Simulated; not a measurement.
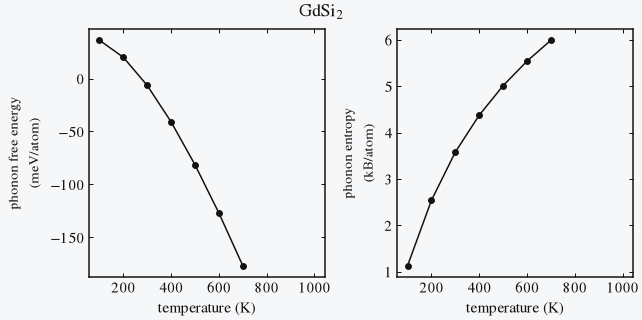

Plotted: phonon free energy and phonon entropy against temperature for GdSi₂, space group P6/mmm (No. 191) (cell built by us, not taken from a database).

Structure:
```
Gd Si
1.0
     4.04942    0.00000    0.00000
    -2.02471    3.50690    0.00000
     0.00000    0.00000    3.94415
Gd Si
1 2
Direct
  0.00000 0.00000 0.00000
  0.33333 0.66667 0.50000
  0.66667 0.33333 0.50000
```

Calculation: plane-wave density functional theory, PAW datasets, Gaussian smearing 0.15 eV: harmonic lattice thermodynamics at fixed volume from displacements in the supercell given; kB is Boltzmann's constant. Level: PBEsol, collinear spin. The state reached is ferromagnetic.

PAW set soft_2; wave cutoff 420 eV; symmetry use detected; k mesh of unit cell 10×10×8; supercell (2, 2, 2).

The points at temperature 800 K, 900 K and 1000 K are left out of the plot. What values does the calculation give there?

| temperature (K) | phonon free energy (meV/atom) | phonon entropy (kB/atom) |
| --- | --- | --- |
| 800 | −230 | 6.386 |
| 900 | −287 | 6.734 |
| 1000 | −346 | 7.047 |

Limits of the calculation: a metal or a gap under 0.1 eV, low and unstable modes depend on mesh and smearing.

Run time: the PBEsol phonon run behind this took 4 min (wall time) on 4 threads of Intel Xeon 6975P-C (Granite Rapids), with a peak memory of 5.7 GiB. The command was `dft run input.yaml --threads 4 --pin off --max-ram 8192MiB --backend cpu --events-out ev --progress --plain --runs-dir out`. The host was shared, so the time is rough. The program was a development build.
